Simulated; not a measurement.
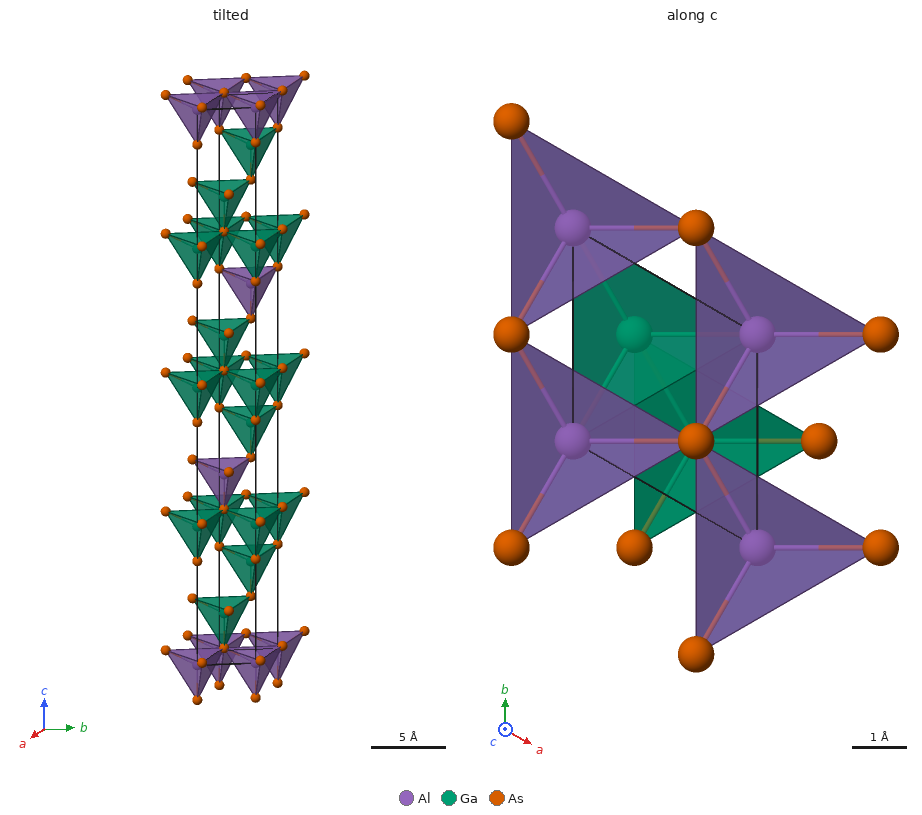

This polyhedral model is shown slightly off an axis and along the c axis. The edges of the conventional unit cell are marked. A few atoms beyond the faces are included.

AlGa₃As₄, space group R3m (No. 160), a = 4.01 Å, b = 4.01 Å, c = 39.25 Å, α = 90.00°, β = 90.00°, γ = 120.00°.

Calculation details: difference of finished runs, DFT, HSE06, plane waves, PAW; a cutoff energy of 420 eV.

Question: Predict the gap.

Answer: A semiconductor at this level, with a gap of 1.57 eV.

It derives from a structure type filled with these elements by a generator (whether the compound takes this form wasn't checked). Earlier steps of the study may have refined or changed the cell and positions. An electronic-structure calculation with the program was run on it.
